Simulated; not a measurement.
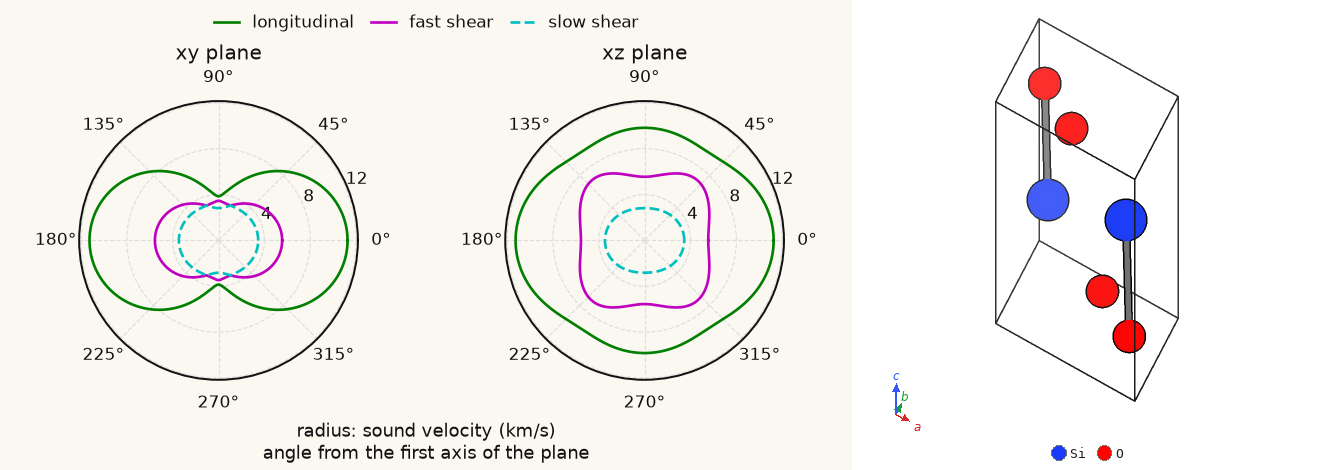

How it was computed, with an electronic-structure code: elastic stress-strain coefficients at zero temperature from small strains of the given cell, Voigt order xx yy zz yz xz xy, Cartesian axes of the cell vectors; plane waves with PAW datasets, Γ-centred k mesh. Level: PBE with D3(BJ), no spin polarisation.

| setting | value |
| --- | --- |
| wave cutoff | 420 eV |
| k mesh | 8×8×6 |
| occupations | fixed |
| ions | relaxed |
| strain amplitude | 0.002 |

Structure:
```
CELL_PARAMETERS angstrom
1.44196 -5.76964 0.00000
1.44196 5.76964 0.00000
0.00000 0.00000 3.56071
ATOMIC_POSITIONS crystal
Si 0.90774 0.09226 0.75000
Si 0.09226 0.90774 0.25000
O 0.94180 0.05820 0.25000
O 0.33873 0.66127 0.75000
O 0.05820 0.94180 0.75000
O 0.66127 0.33873 0.25000
```

Sound velocities against the direction of travel in the xy and xz planes, from the elastic constants and the density for SiO₂, space group Cmcm (No. 63) (cell built by us, not taken from a database). The cell is drawn beside the plot.

Along x the longitudinal wave runs at 11.25 km/s and the transverse ones at 5.55 and 3.46 km/s; along y the longitudinal wave runs at 3.85 km/s and the transverse ones at 3.46 and 2.82 km/s; along z the longitudinal wave runs at 9.82 km/s and the transverse ones at 5.55 and 2.82 km/s; along x + y they run at 8.48, 4.40 and 3.29 km/s (density 3.37 g/cm³). Over all directions E runs from 45 to 388 GPa, a ratio of 8.6, a strong anisotropy. E is 388 GPa along x, 45 GPa along y and 316 GPa along z, and 97 GPa along the body diagonal x + y + z. The Hill averages are K = 79 GPa and G = 62 GPa, Poisson's ratio 0.19; K/G = 1.27.

The PBE+D3(BJ) elastic-constant run behind this (6 atoms in its input) took 7.7 min of wall time on one thread of Intel Xeon Platinum 8259CL (Skylake/Cascade Lake), with a peak memory of 0.54 GiB. Launch command: `dft run input.yaml --threads 1 --pin off --max-ram 2560MiB --backend cpu --events-out ev --progress --plain --runs-dir out`. The host was shared, and the program was a development build.
